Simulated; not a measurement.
## Electronic structure of HfSi$_{3}$O$_{8}$ in real space

```
CELL_PARAMETERS angstrom
3.44436 0.00000 0.00000
0.00000 5.81490 0.00000
0.00000 0.00000 5.82182
ATOMIC_POSITIONS crystal
Si 0.50000 0.25220 0.55689
Hf 0.00000 0.00000 0.96959
O 0.50000 0.00000 0.39591
O 0.00000 0.29092 0.11387
O 0.00000 0.26266 0.65587
O 0.50000 0.00000 0.79909
Si 0.50000 0.74780 0.55689
Si 0.00000 0.50000 0.92735
O 0.50000 0.50000 0.41661
O 0.00000 0.70908 0.11387
O 0.00000 0.73734 0.65587
O 0.50000 0.50000 0.83819
```

Space group Pmm2; a cell that goes back to a database of computed crystals (as listed there, or changed since), not necessarily the ambient phase; started from the tetragonal host prototype, which need not be the ambient phase.

The calculation used DFT, HSE06, plane waves, PAW.

In a PAW calculation such maps are meaningful between the atoms, not at the nuclei.

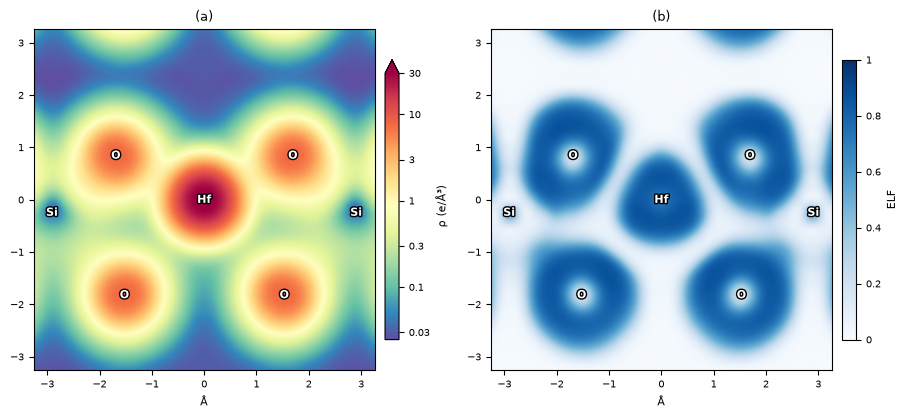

Figure 1. (a) valence pseudo-density; (b) ELF on the (100) plane of the conventional cell.

### What do the fields say about this system?

- Atoms in the plane: Hf, O and Si.
- Si–O (1.63 Å): ρ at the midpoint is about 1.3 e/Å³; the ELF peaks at about 0.85 between the atoms.
- Hf–O (1.89 Å): ρ at the midpoint is about 1.3 e/Å³; the ELF peaks at about 0.80 in the valence shell of O, 0.5 Å from its nucleus, and drops to about 0.25 between the two atoms: no shared electron pair shows on this line.
- Between the atoms the lowest density in this plane is 0.02 e/Å³.
- The features right at Hf lie inside the PAW spheres, where the map follows smoothed inner orbitals and isn't to be read closely.

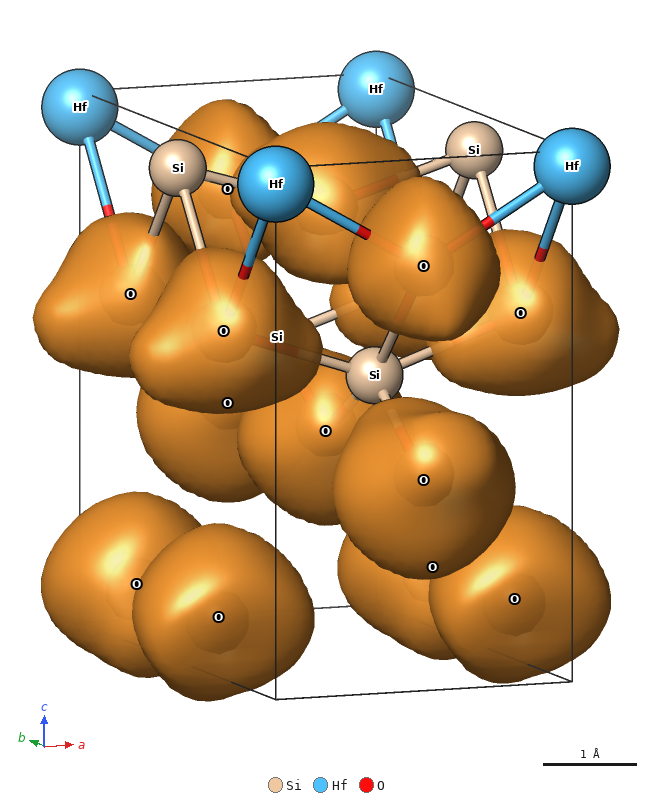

Figure 2. Isosurface of the electron localisation function at 0.65 (orange), seen slightly off an axis. Core shells and regions of very low density are left out. Sticks mark near contacts.

### Describe the localisation domains.

The surface consists of seven regions on O in which the atom's valence shell and bonds are merged and one region wrapped around O (its valence shell), counted in one cell of 12 atoms. Regions shared between cells count once.

### Metal or insulator at this level of theory?

It is gapped, with a Kohn–Sham gap of 5.7 eV on the k-point mesh (the band edges may lie off the mesh, which would make the gap smaller).

Time and hardware: the HSE06 single point behind this (12 atoms in its input) took 3 min on one NVIDIA H100 GPU, with 2 threads of AMD EPYC 7R13 (Zen 3). The machine was shared with other jobs. The program was a development build.
